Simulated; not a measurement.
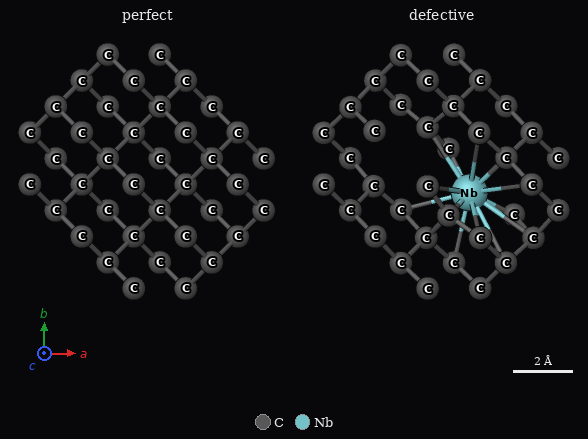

Left: perfect C. Right: the same region with a pair of point defects, after relaxing the atoms in a supercell of 64 sites. The picture is a ball-and-stick view of the atoms within 4.4 Å of one point, in a slice 3.4 Å thick across the line of sight, seen along the c axis.

The calculation used an electronic-structure code, DFT, PBEsol, PAW, plane waves. Settings: plane-wave cutoff 420 eV; k-point mesh 1 × 1 × 1; mesh shifted by (0.25, 0.25, 0.25); collinear spin. Fermi-Dirac smearing of 0.01 eV. A uniform background neutralises the charged cell. The axes drawn are those of the host's conventional cell.

**What kind of defect was made?**

A carbon atom is replaced by niobium and a carbon atom is taken out (a vacancy), the two sites 2.9 Å apart.

The charge state of the cell is +1.

**What does the relaxation do around it?**

In the host the C atom has 4 C at 1.54 Å; the Nb atom ends with 6 C at 1.83 to 2.17 Å. Around the empty C site the host had 4 C at 1.54 Å; after relaxation the nearest atoms are 4 C at 1.63 to 1.68 Å. Of the host's atoms, a carbon atom moves furthest from its site, by 0.41 Å. The Nb atom itself moves about 0.52 Å from where it was put, the exact value depending on how a shift of the host is counted. The cell's net moment is 2.00 μB.

Limits of the set-up: the periodic images lie only 7.1 Å apart, so the values are limited by the cell's size; the cell is charged, on a uniform background, and energies carry no finite-size correction.

Run time: the run behind this (63 atoms in its input, 3 SCF iterations) took 42 s on 7 threads of Arm Neoverse V2. Command: `dft run in.yaml --threads 7 --pin off --max-ram 13300MiB --runs-dir r --events-out ev --progress --plain`. The machine was shared with other jobs. The program was a development build.
